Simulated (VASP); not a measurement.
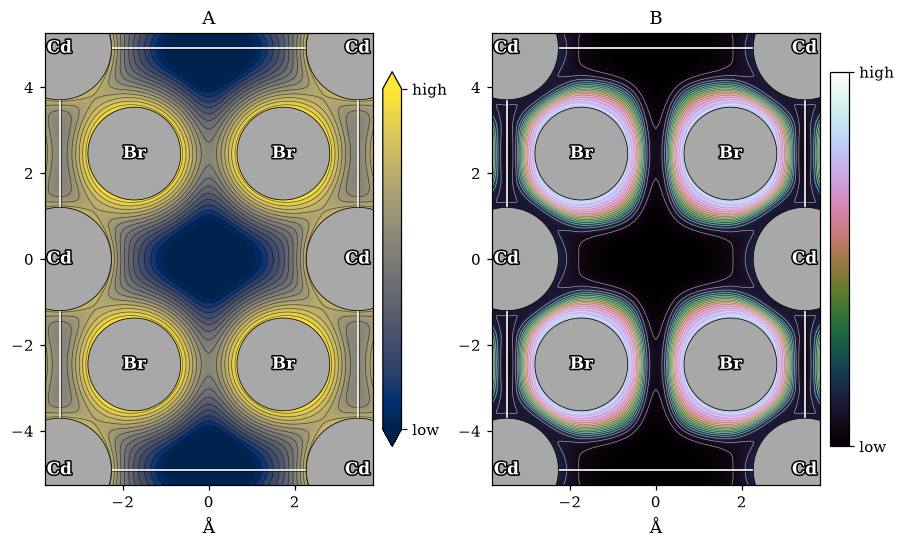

CdBr$_{2}$: 2 fields on the (110) plane of the conventional cell, with unlabelled colour scales. Grey discs cover the atomic cores.

Space group Fm-3m; a generated structure, not necessarily the stable one.

Method: Kohn-Sham DFT of a periodic cell, PBE, VASP PAW PBE potentials, recommended in VASP.

### The panels show electron localisation function and valence pseudo-density in some order. Assign them.

Panel A: valence pseudo-density. Panel B: electron localisation function. From the grid: Cd–Br (3.01 Å): ρ is about 0.19 e/Å³ halfway; the ELF is about 0.25 at the midpoint and 0.10 at its lowest between the atoms: no localised pair shows between them.

The PBE single point behind this (3 atoms in its input) needed 26 s (wall time) on one MPI rank of Intel Xeon Platinum 8559C (Emerald Rapids). The command was `mpirun -np 1 vasp_std > vasp.out`. The host was shared with other jobs.
